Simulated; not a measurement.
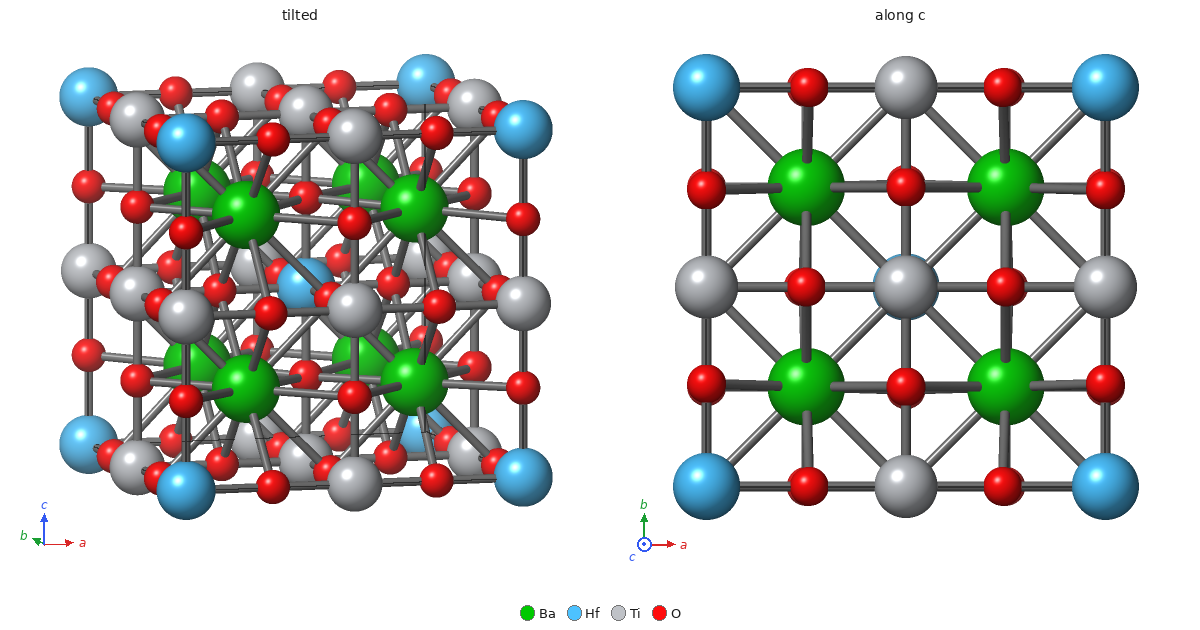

The image is a ball-and-stick drawing of a crystal, viewed slightly off an axis and along the c axis. One conventional unit cell is framed, with atoms on its boundary repeated.

The composition is Ba$_{4}$HfTi$_{3}$O$_{12}$.

Describe the coordination of Ba.

Twelve O in a cuboctahedral arrangement.

How far does the bonding extend?

The bonds build a three-dimensional framework.

The structure comes from a structure as deposited in the Crystallography Open Database, repeated into a supercell with a point defect put in. Earlier steps of the study may have refined or changed the cell and positions. It was run through an electronic-structure code as a DFT input.

At this level of theory the cell isn't at rest (compressed, at 5 GPa), so its distances can differ from those at equilibrium, the more so the softer the solid.

Cost: the run behind this (20 atoms in its input) took 23 s (wall time) on one thread of Intel Xeon Platinum 8488C (Sapphire Rapids), with a peak memory of 1.4 GiB. The host was shared, so the time is rough. The program was a development build.
